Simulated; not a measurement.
Consider AlCu$_{3}$.

```
Al Cu
1.0
     2.74855    0.00000    0.00000
     0.00000    3.44411    0.00000
     0.00000    0.00000    5.32790
Al Cu
1 3
Direct
  0.50000 0.50000 0.00000
  0.00000 0.00000 0.74627
  0.00000 0.00000 0.25373
  0.50000 0.50000 0.50000
```

Space group Pmmm; a structure generated by program, which may or may not match a known phase; computed without spin polarisation.

The calculation used an electronic-structure code, DFT PBE, scalar-relativistic, plane waves, PAW.

What can the converged valence pseudo-density and electron localisation function tell about the bonding?

Answer. Cu–Cu (2.56 Å): ρ is about 0.26 e/Å³ halfway; the ELF is about 0.25 at the midpoint (no localised pair shows between them).
Al–Cu (2.58 Å): ρ is about 0.26 e/Å³ halfway; the ELF is about 0.40 at the midpoint.
Cu–Cu (2.62 Å): ρ at the midpoint is about 0.25 e/Å³; the ELF is about 0.25 at the midpoint; no localised pair shows between them.
Al–Cu (2.66 Å): the density is about 0.27 e/Å³ at the midpoint, with its minimum of 0.2 e/Å³ about 1.2 Å from Al; the ELF is about 0.40 at the midpoint.

Does the calculation give a band gap?

Answer. It has no gap at the Fermi level in this calculation.

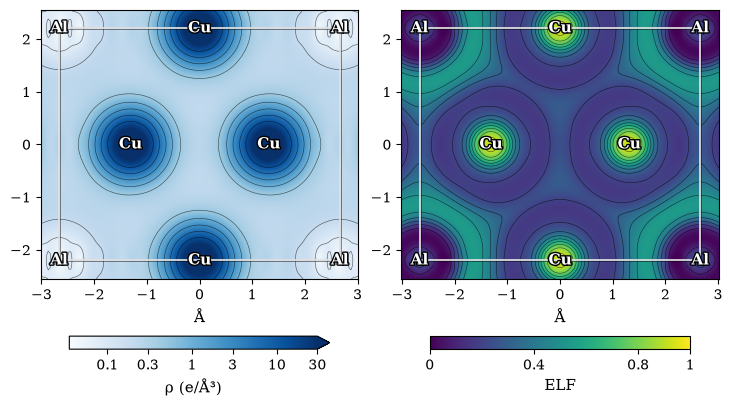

Computed valence pseudo-density and electron localisation function on the (11̄0) plane of the conventional cell, in this order. 

Core electrons are frozen (PAW), and the valence fields are smoothed inside the atomic spheres.

Timing: the PBE cell relaxation behind this (4 atoms in its input) needed 93 s (wall time) on one thread of Arm Neoverse V2, with a peak memory of 0.77 GiB. Launch command: `dft run input.yaml --threads 1 --pin off --max-ram 3072MiB --backend cpu --events-out ev --progress --plain --runs-dir out`. The host was shared, so the time is rough. The program was a development build.
